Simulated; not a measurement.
System: WSe₂.

Calculation: relaxed lattice of one prototype by several density functionals, zero stress, symmetry kept, spin-unpolarised plane waves.

prototype CdCl2 (3R octahedral) bulk; atoms in cell 3; periodic directions 3.

Predict the volume per atom by functional. The cases: r2SCAN+rVV10; PBE-D3(BJ); PBE-D4.

PBE-D4 gives 19.353 Å³, PBE-D3(BJ) 19.486 Å³ and r2SCAN+rVV10 20.260 Å³.

| functional | volume per atom (Å³) | lattice constant a (Å) | lattice constant c (Å) |
| --- | --- | --- | --- |
| r2SCAN+rVV10 | 20.260 | 3.287 | 19.492 |
| PBE-D3(BJ) | 19.486 | 3.249 | 19.180 |
| PBE-D4 | 19.353 | 3.242 | 19.131 |

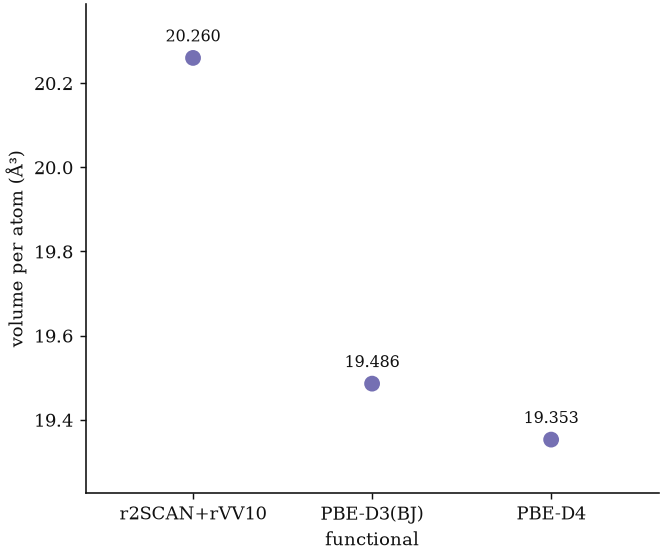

Cost: 3 timed runs behind this (inputs of 3 atoms) took 4.1 to 37 s of wall time each, on 2 threads of AMD EPYC 9R45 (Zen 5). The hosts were shared with other jobs. The program was a development build.
